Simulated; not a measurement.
The calculation's input:

```
accuracy: low
crystal:
  lattice:
    - [0.0, 5.43, 5.43]
    - [5.43, 0.0, 5.43]
    - [5.43, 5.43, 0.0]
  atoms:
    - { symbol: Si, position: [0.0, 0.0, 0.0] }
    - { symbol: Si, position: [0.125, 0.125, 0.125] }
    - { symbol: Si, position: [0.0, 0.0, 0.5] }
    - { symbol: Si, position: [0.125, 0.125, 0.625] }
    - { symbol: Si, position: [0.0, 0.5, 0.0] }
    - { symbol: Si, position: [0.125, 0.625, 0.125] }
    - { symbol: Si, position: [0.0, 0.5, 0.5] }
    - { symbol: Si, position: [0.125, 0.625, 0.625] }
    - { symbol: Si, position: [0.5, 0.0, 0.0] }
    - { symbol: Si, position: [0.625, 0.125, 0.125] }
    - { symbol: Si, position: [0.5, 0.0, 0.5] }
    - { symbol: Si, position: [0.625, 0.125, 0.625] }
    - { symbol: Si, position: [0.5, 0.5, 0.0] }
    - { symbol: Si, position: [0.625, 0.625, 0.125] }
    - { symbol: Si, position: [0.5, 0.5, 0.5] }
    - { symbol: Si, position: [0.625, 0.625, 0.625] }
    - { symbol: C, position: [0.2543214, 0.2377359, 0.7647635], spin: 1.0 }
magnetization:
  spin_polarized: true
basis:
  ecutwfc: 420.0
kpoints:
  mp_grid: { grid: [2, 2, 2] }
hamiltonian:
  xc: pbe
  pseudopotentials: { kind: paw, paw: { folder: soft_1 } }
scf:
  occupations: { method: fermi_dirac, width: 0.05 }
  lower_state_search: "off"
relax:
  f_tol: 0.08
  max_steps: 25
  adjacent_minimum: "off"
output:
  write_density: true
  write_potential: true
  elf: true
  volumetric_format: npy
```

Command:

```sh
dft run input.yaml --threads 1 --pin off --max-ram 3072MiB --backend cpu --events-out ev --progress --plain --runs-dir out
```

The fields are those of the run's last geometry, not of the input's.

PAW files of the earlier set (soft_1); the program warned that a starting moment wasn't kept; spin-polarised, but the moments vanished.

Theory: DFT PBE, scalar-relativistic, plane waves, PAW.

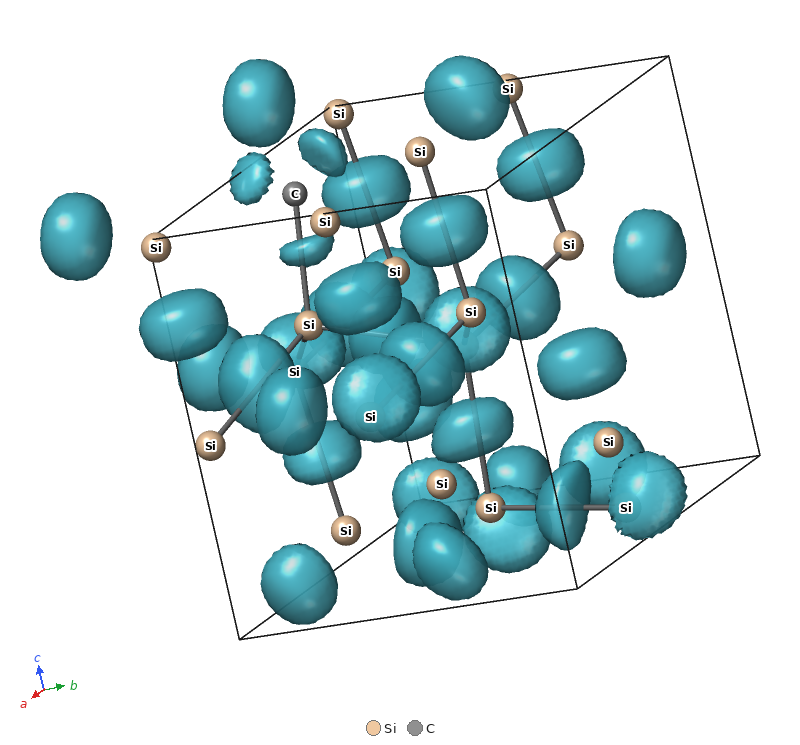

Si₁₆C (cell with a defect). Isosurface of the electron localisation function at 0.85 (cyan), seen slightly off an axis. Core shells and regions of very low density are left out. Sticks mark near contacts.

Identify the bonds, lone pairs and shells in this picture.

Answer. The ELF exceeds this value in three regions between bonded C–Si atoms and 30 regions between bonded Si–Si atoms, counted in one cell of 17 atoms. Regions shared between cells count once.

Values along some short contacts:
Si–C (1.76 Å): the ELF peaks at about 0.90 between the atoms. Si–Si (2.28 Å): the ELF peaks at about 0.95 between the atoms.

The PBE relaxation behind this (17 atoms in its input) needed 4.7 min (wall time) on one thread of Arm Neoverse V2, with a peak memory of 0.68 GiB. The host was shared with other jobs. The program was a development build.
